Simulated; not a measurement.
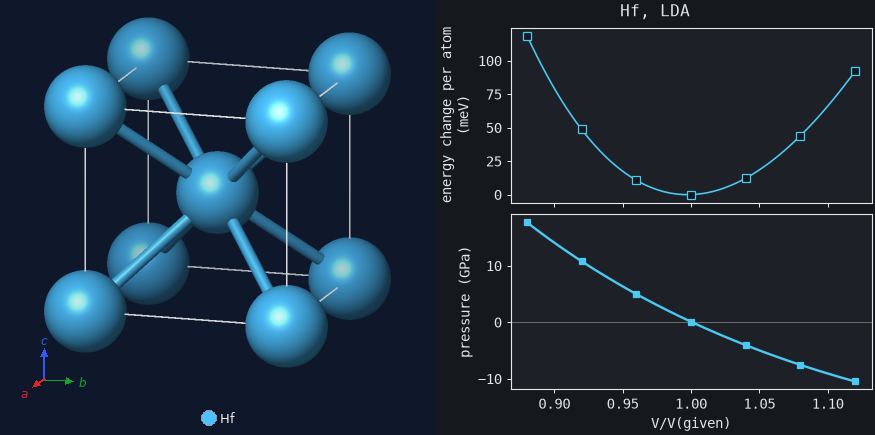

The figure shows the energy change per atom and pressure against V/V(given) for Hf, space group Im-3m (No. 229). The conventional cell is drawn beside the plot.

Cell as given: a = 2.983 Å, b = 2.983 Å, c = 2.983 Å, α = 109.47°, β = 109.47°, γ = 109.47°; 1 atom.

How it was computed, with an electronic-structure code: plane-wave DFT, scalar-relativistic PAW made under PBE with cores redone for the functional, no dispersion; the given relaxed cell is scaled uniformly, energy at zero smearing counts from the unscaled cell, pressure at the given Fermi-Dirac smearing is positive in compression. Level: LDA, no spin polarisation.

- wave cutoff: 420 eV
- smearing width: 0.1 eV
- k mesh: 14×14×14

V(given) is 20.44 Å³/atom.

Give the values behind the plot as a table.

| V/V(given) | energy change per atom (meV) | pressure (GPa) |
| --- | --- | --- |
| 0.88 | 119 | 17.67 |
| 0.92 | 49 | 10.79 |
| 0.96 | 11 | 4.99 |
| 1.00 | 0 | 0.09 |
| 1.04 | 12 | −4.05 |
| 1.08 | 44 | −7.54 |
| 1.12 | 92 | −10.48 |

Run times: 7 timed runs behind this needed 1.9 to 3.2 s of wall time each (median 2.4 s), on 2 threads of Intel Xeon Platinum 8259CL (Skylake/Cascade Lake). The hosts were shared with other jobs. The program was a development build.
